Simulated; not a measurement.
**Geometry relaxation of GdN (part 4 of 4)**

GdN (slab, 6 atoms in the cell); DFT, PBE, plane waves, PAW, Ueff = 1 eV on Gd f, spin-polarised; cutoff 420 eV, 9×9×1 k-mesh, Gaussian smearing of 0.1 eV, collinear spins. The input holds or restrains some coordinates.

```
SCF converged after 9 iterations
Stability not checked: this state was not tested for a lower state beside it, because the mixer in use, unlike msr1, does not test its closes by its own steps (another_mixer; see scf.mixing.algorithm and scf.lower_state_search)
Magnetization: 20.8338 μB (44.9169 up, 24.0831 down)
Absolute magnetization: 23.2161 μB (∫|ρ↑−ρ↓|, with the PAW one-centre terms)
Spin contamination: 0.9350 ħ² per cell (⟨S²⟩ above its minimum at these occupations)
Per-site moments (μB) at R_I (Å): [(7.065449296757137, 1.0280334526163568), (-0.11659930646857598, 1.0280334526163568), (6.811869701356385, 0.9706619045974321), (-0.2632799865720858, 0.9706619045974321), (6.649990552920027, 0.9005718567921926), (-0.679581029188529, 0.9005718567921926)]
Free energy (F): -29153.282842 eV
Harris-Foulkes:  -29153.282842 eV  (|F-HF|=6.12e-8)
Internal energy: -29153.257897 eV  (E = F + TS)
E sigma→0 (E₀):  -29153.270369 eV
Entropy (-TS):   -0.024945 eV (-4.157 meV/atom)
Fermi energy:    2.198901 eV
Dipole field:    D = -0.093562 V/Å  (p = -0.134580 e·Å, saw-weighted, corrected)
Work function:   Φ+ = 5.9302 eV   Φ− = 3.6665 eV
Levels:          The Fermi level and band energies are counted from a zero that moves with the ramp; work functions are not
--- Per-component energies (eV) ---
  E_band       = -663.818700
  E_kinetic    = 1610.183210
  E_local      = -75521.680509  (includes V_loc(G=0)·N_el)
  E_nonlocal   = 992.153285
  E_hartree    = 36812.554548
  E_xc         = -886.967493
  E_vxc        = -996.725689  (∫ρ·V_xc dr)
  E_hubbard    = 0.201035  (on-site DFT+U / exact-exchange correction)
  E_vhub       = -10.192943  (the Hubbard potential's part of the band-sum identity)
  E_paw        = -19722.407844  (= ΣΔE_a)
  E_vpaw       = -359.731802  (= ΣTr[D̂ρ^β])
  E_aug_tail   = 0.000275  (compensation charges beyond the density's cutoff)
  E_efield     = 0.006296  (sawtooth field / dipole correction)
  E_vefield    = -2.927446  (∫n·V_field dr)
  E_ewald      = 27562.699300
  E_smearing   = -0.024945  (= −TS)
  E_closure    = 0.000000  (closes the sum)
  Σ components = -29153.282842   (vs F -29153.282842, Δ=0.00e0)
--- Forces (eV/Å), atoms counted from 1 ---
  atom   1  Gd    -0.00000000     0.00000000     1.47491223
  atom   2  N      0.00000000    -0.00000000    -2.54860012
  atom   3  Gd     0.00000000     0.00000000     1.07143250
  atom   4  N      0.00000000     0.00000000     0.00152444
  atom   5  Gd     0.00000000    -0.00000000     0.00247888
  atom   6  N     -0.00000000     0.00000000    -0.00141601
  max |Σ_I F_I| component: 3.32e-4 eV/Å
--- Band table (eV; the first three rows and the last of 24) ---
  k-point 0 ↑: bands = ["-43.2953", "-41.3107", "-40.7144", "-20.8878", "-20.3771", "-20.3771", "-19.1525", "-18.4513", "-18.4513", "-18.3239", "-17.9028", "-17.9028", "-11.0569", "-9.8662", "-9.0137", "-3.4315", "-3.3962", "-3.3880", "-3.3880", "-3.3110", "-3.3110", "-3.2287", "-2.3979", "-1.5976", "-1.5976", "-1.5597", "-1.4309", "-1.3569", "-1.3569", "-1.2503", "-1.0915", "-1.0915", "-0.9822", "-0.8503", "-0.8503", "-0.8251", "-0.7218", "-0.5501", "-0.5501", "0.0007", "0.5469", "0.5469", "1.0578", "1.8122", "1.8575", "1.8575", "3.4159", "4.2358", "4.2358", "5.1418", "5.7906", "5.9187", "5.9187", "6.7550", "6.7550"]
  k-point 1 ↑: bands = ["-43.2885", "-41.3031", "-40.7062", "-20.8691", "-20.4688", "-20.3966", "-19.1218", "-18.5824", "-18.4741", "-18.3121", "-18.0317", "-17.9278", "-10.9425", "-9.7783", "-9.0203", "-3.4185", "-3.3934", "-3.3823", "-3.3794", "-3.3255", "-3.3128", "-3.2469", "-2.2034", "-1.6400", "-1.5810", "-1.5353", "-1.4323", "-1.3630", "-1.3422", "-1.2930", "-1.1042", "-1.0727", "-0.9763", "-0.9250", "-0.8451", "-0.8325", "-0.7610", "-0.5384", "-0.4286", "0.0391", "0.5932", "0.6629", "1.0031", "1.4798", "1.8280", "2.1148", "3.2229", "4.0272", "4.3042", "5.2725", "5.8405", "6.0623", "6.3417", "6.6619", "6.7992"]
  k-point 2 ↑: bands = ["-43.2715", "-41.2838", "-40.6854", "-20.8304", "-20.6830", "-20.4455", "-19.0584", "-18.8615", "-18.5312", "-18.4440", "-18.1903", "-17.9901", "-10.7532", "-9.6373", "-8.9319", "-3.3953", "-3.3845", "-3.3587", "-3.3584", "-3.3392", "-3.3199", "-3.2839", "-1.8545", "-1.6595", "-1.5371", "-1.5114", "-1.4249", "-1.3824", "-1.3505", "-1.2293", "-1.1082", "-1.0305", "-0.9702", "-0.9219", "-0.8610", "-0.8480", "-0.8081", "-0.7378", "-0.2638", "0.0187", "0.4757", "0.8929", "1.0382", "1.5542", "1.8181", "2.1541", "2.7740", "3.8499", "4.7979", "5.4663", "6.1933", "6.4873", "6.6236", "6.6323", "7.1989"]
  k-point 11 ↓: bands = ["-39.9976", "-38.1847", "-37.6447", "-18.5898", "-18.4481", "-18.2976", "-17.1983", "-17.1584", "-17.0171", "-16.5854", "-16.4308", "-16.0033", "-10.5477", "-9.5892", "-8.9851", "-1.1206", "-0.7583", "-0.4713", "-0.0243", "0.2790", "0.3415", "1.1187", "1.1742", "1.1744", "2.8678", "2.8857", "2.9166", "2.9457", "2.9567", "2.9817", "3.0661", "3.8711", "3.9627", "4.6774", "4.6998", "4.7074", "4.7802", "4.8833", "4.8977", "4.9460", "5.1874", "5.2179", "5.2848", "5.3353", "5.3734", "5.5480", "5.6937", "5.9598", "6.3122", "7.1782", "7.2659", "7.7628", "8.1449", "8.6910", "9.2244"]
Occupation matrices written to [file]
--- Relaxed structure (7 steps of the walk, 6 accepted, 0 SCFs on fresh bases) ---
  F+E_penalty+E_count = -29153.28284179 eV   max|allowed force component| = 2.479e-3 eV/Å
  atoms:
    - { symbol: Gd, position: [0.33333333333333337, 0.6666666666666667, 0.3513214261000001] }
    - { symbol: N, position: [0.6666666666666667, 0.3333333333333333, 0.4107928556000001] }
    - { symbol: Gd, position: [0.0, 0.0, 0.4702642852000002] }
    - { symbol: N, position: [0.33333333333333337, 0.6666666666666667, 0.5191069792161314] }
    - { symbol: Gd, position: [0.6666666666666667, 0.3333333333333333, 0.5912914695483066] }
    - { symbol: N, position: [-6.273282770089904e-18, -1.2546565540001571e-17, 0.6239846621244425] }
```

**Trajectory as extended XYZ (Å, eV, eV/Å), 7 frames, from step=1 to step=7**
```
6
Lattice="3.5245 0.0000 0.0000 -1.7623 3.0523 0.0000 0.0000 0.0000 24.1944" Properties=species:S:1:pos:R:3:forces:R:3 step=1 energy=-29152.38222
Gd    0.0000    2.0349    8.5000    0.0000   0.0000   0.9789
N     1.7623    1.0174    9.9389    0.0000   0.0000  -1.1083
Gd    0.0000    0.0000   11.3777    0.0000   0.0000   0.4053
N     0.0000    2.0349   12.8166    0.0000   0.0000  -0.3720
Gd    1.7623    1.0174   14.2555    0.0000   0.0000   2.2201
N     0.0000    0.0000   15.6944    0.0000   0.0000  -2.1257
6
Lattice="3.5245 0.0000 0.0000 -1.7623 3.0523 0.0000 0.0000 0.0000 24.1944" Properties=species:S:1:pos:R:3:forces:R:3 step=2 energy=-29152.92527
Gd    0.0000    2.0349    8.5000    0.0000   0.0000   1.0409
N     1.7623    1.0174    9.9389    0.0000   0.0000  -1.3758
Gd    0.0000    0.0000   11.3777    0.0000   0.0000   1.4696
N     0.0000    2.0349   12.8185    0.0000   0.0000  -0.6959
Gd    1.7623    1.0174   14.4030    0.0000   0.0000   0.8140
N     0.0000    0.0000   15.4995    0.0000   0.0000  -1.2514
6
Lattice="3.5245 0.0000 0.0000 -1.7623 3.0523 0.0000 0.0000 0.0000 24.1944" Properties=species:S:1:pos:R:3:forces:R:3 step=3 energy=-29153.18372
Gd    0.0000    2.0349    8.5000    0.0000   0.0000   1.2426
N     1.7623    1.0174    9.9389    0.0000   0.0000  -2.0059
Gd    0.0000    0.0000   11.3777    0.0000   0.0000   1.8066
N     0.0000    2.0349   12.7128    0.0000   0.0000  -0.6797
Gd    1.7623    1.0174   14.4126    0.0000   0.0000   0.1170
N     0.0000    0.0000   15.3048    0.0000   0.0000  -0.4826
6
Lattice="3.5245 0.0000 0.0000 -1.7623 3.0523 0.0000 0.0000 0.0000 24.1944" Properties=species:S:1:pos:R:3:forces:R:3 step=4 energy=-29153.27186
Gd    0.0000    2.0349    8.5000    0.0000   0.0000   1.5499
N     1.7623    1.0174    9.9389    0.0000   0.0000  -2.7228
Gd    0.0000    0.0000   11.3777    0.0000   0.0000   1.0819
N     0.0000    2.0349   12.5218    0.0000   0.0000   0.3193
Gd    1.7623    1.0174   14.3420    0.0000   0.0000  -0.2896
N     0.0000    0.0000   15.1124    0.0000   0.0000   0.0526
6
Lattice="3.5245 0.0000 0.0000 -1.7623 3.0523 0.0000 0.0000 0.0000 24.1944" Properties=species:S:1:pos:R:3:forces:R:3 step=5 energy=-29153.20451 accepted=F
Gd    0.0000    2.0349    8.5000    0.0000   0.0000   1.3983
N     1.7623    1.0174    9.9389    0.0000   0.0000  -2.3203
Gd    0.0000    0.0000   11.3777    0.0000   0.0000   0.3745
N     0.0000    2.0349   12.5720    0.0000   0.0000  -0.4454
Gd    1.7623    1.0174   14.1479    0.0000   0.0000   1.0435
N     0.0000    0.0000   14.9666    0.0000   0.0000  -0.0495
6
Lattice="3.5245 0.0000 0.0000 -1.7623 3.0523 0.0000 0.0000 0.0000 24.1944" Properties=species:S:1:pos:R:3:forces:R:3 step=6 energy=-29153.28273
Gd    0.0000    2.0349    8.5000    0.0000   0.0000   1.4651
N     1.7623    1.0174    9.9389    0.0000   0.0000  -2.5269
Gd    0.0000    0.0000   11.3777    0.0000   0.0000   1.0986
N     0.0000    2.0349   12.5655    0.0000   0.0000  -0.0416
Gd    1.7623    1.0174   14.3074    0.0000   0.0000  -0.0005
N     0.0000    0.0000   15.0987    0.0000   0.0000   0.0054
6
Lattice="3.5245 0.0000 0.0000 -1.7623 3.0523 0.0000 0.0000 0.0000 24.1944" Properties=species:S:1:pos:R:3:forces:R:3 step=7 energy=-29153.28284
Gd    0.0000    2.0349    8.5000    0.0000   0.0000   1.4749
N     1.7623    1.0174    9.9389    0.0000   0.0000  -2.5486
Gd    0.0000    0.0000   11.3777    0.0000   0.0000   1.0714
N     0.0000    2.0349   12.5595    0.0000   0.0000   0.0015
Gd    1.7623    1.0174   14.3059    0.0000   0.0000   0.0025
N     0.0000    0.0000   15.0969    0.0000   0.0000  -0.0014
```

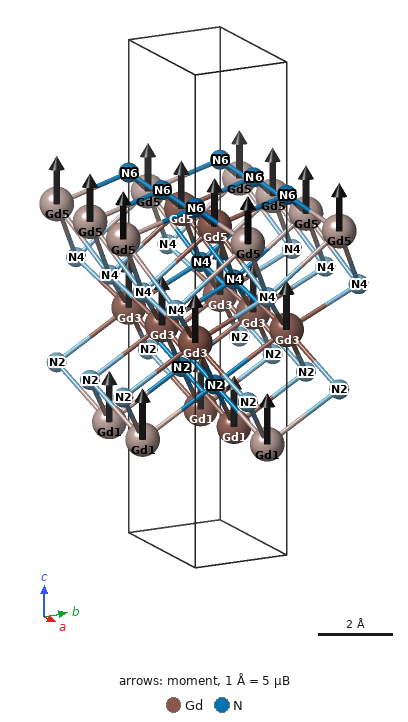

Fig. 1: Magnetic moments of the sites as black arrows (ball-and-stick view of the 2 × 1 repeat of the cell, with the vacuum cut short, seen slightly off an axis; neighbours outside the cell are drawn fainter; atoms are numbered from 1 in the order of the input); small moments hardly show. The run is collinear, so the axis drawn is arbitrary. Site moments: Gd1 (7.07 μB); Gd3 (6.81 μB); Gd5 (6.65 μB); N6 (−0.68 μB); N4 (−0.26 μB); N2 (−0.12 μB). They are counted near the atoms and needn't add up to the moment of the cell.

The run was set up as follows.

**The input**
```yaml
crystal:
  lattice:
    - [3.5245063075, 0.0, 0.0]
    - [-1.7622531537, 3.0523119981, 0.0]
    - [0.0, 0.0, 24.1943683738]
  atoms:
    - { symbol: Gd, position: [0.3333333333, 0.6666666667, 0.3513214261], spin: 7.55 }
    - { symbol: "N", position: [0.6666666667, 0.3333333333, 0.4107928556] }
    - { symbol: Gd, position: [0.0, 0.0, 0.4702642852], spin: 7.55 }
    - { symbol: "N", position: [0.3333333333, 0.6666666667, 0.5297357148] }
    - { symbol: Gd, position: [0.6666666667, 0.3333333333, 0.5892071444], spin: 7.55 }
    - { symbol: "N", position: [0.0, 0.0, 0.6486785739] }
basis:
  ecutwfc: 420
kpoints:
  mp_grid: { grid: [9, 9, 1] }
hamiltonian:
  xc: pbe
  hubbard: { sites: [{ species: Gd, l: f, u_eff: 1.0 }], double_counting: fll }
scf:
  occupations: { method: gaussian, width: 0.1 }
  lower_state_search: "off"
output:
  forces: true
  eigenvalues: true
magnetization:
  spin_polarized: true
relax:
  adjacent_minimum: "off"
  f_tol: 0.03
  max_steps: 70
  constraints: [{ sites: [0, 1, 2] }]
efield:
  axis: 3
  dipole_correction: true
  ramp_width: 0.04
```

Command:
```bash
dft run input.yaml --threads 4 --pin off --max-ram 10240MiB --backend cpu --events-out ev --progress --plain --runs-dir out
```

**Summary**

- outcome: converged under the restraints of the input
- electrons treated: 69
- free energy: −29153.2828 eV
- Fermi energy: 2.199 eV
- gap on the k-point mesh: none (metallic)
- net moment of the cell: 20.83 μB
- integrated absolute moment: 23.22 μB
- final volume: 260.28 Å³
- largest force (length of the vector) at the end, held atoms and coordinates included: 2.549 eV/Å
- hardware: 4 threads of Intel Xeon @ 2.70GHz, 189 GiB of memory available, shared host
- wall time: 2 min (CPU time 7.1 min)
- peak memory: 0.87 GiB

**Notes**

Settings noted for this run: hamiltonian.hubbard set to {"sites": [{"species": "Gd", "l": "f", "u_eff": 1.0}], "double_counting": "fll"}. DFT+U on an f shell has many self-consistent states, and spin–orbit coupling is left out here.
